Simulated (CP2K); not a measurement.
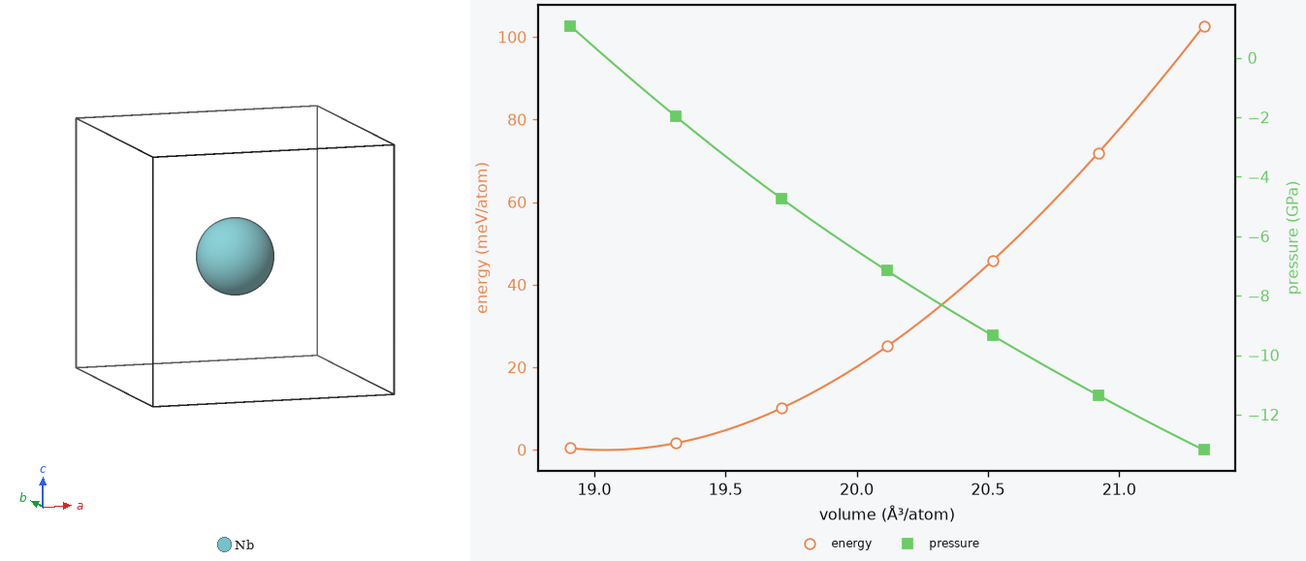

Plotted: energy and pressure against volume for Nb, space group Pm-3m (No. 221). The conventional cell is drawn beside the plot.

Structure:
```
Nb
1.0
     2.71964    0.00000    0.00000
     0.00000    2.71964    0.00000
     0.00000    0.00000    2.71964
Nb
1
Direct
  0.50000 0.50000 0.50000
```

Calculation (CP2K 2026.2): DFT in Gaussian orbitals with a plane-wave density, no spin polarisation; energies at scaled volumes of the given cell, shape and fractions fixed, counted from the fit's minimum, third-order Birch-Murnaghan fit. Level: LDA.

k mesh 10×10×10; occupations Fermi–Dirac; smearing width 0.0259 eV; potentials GTH PADE with UZH TZVP basis; density cutoff 6123 eV; program settings ngrids 5, basis sets Nb TZVP-MOLOPT-PBE-GTH-q13, cutoff ry 450 Ry, rel cutoff ry 60 Ry.

Question: How stiff is the solid, and where is its volume at rest?

Answer: A third-order Birch–Murnaghan fit gives V0 = 19.04 Å³/atom, B0 = 146 GPa and B′ = 4.1.

Question: What does the pressure do across the range?

Answer: It falls from 1.08 GPa at volume 18.91 Å³/atom to −13.19 GPa at 21.32 Å³/atom, and changes sign near 19.05 Å³/atom.

The computed values:

| volume (Å³/atom) | energy (meV/atom) | pressure (GPa) |
| --- | --- | --- |
| 18.91 | 0 | 1.08 |
| 19.31 | 2 | −1.97 |
| 19.71 | 10 | −4.73 |
| 20.12 | 25 | −7.16 |
| 20.52 | 46 | −9.34 |
| 20.92 | 72 | −11.35 |
| 21.32 | 103 | −13.19 |

The LDA equation of state behind this needed 5.6 min (wall time) on one thread of Arm Neoverse V1. The host was shared with other jobs.
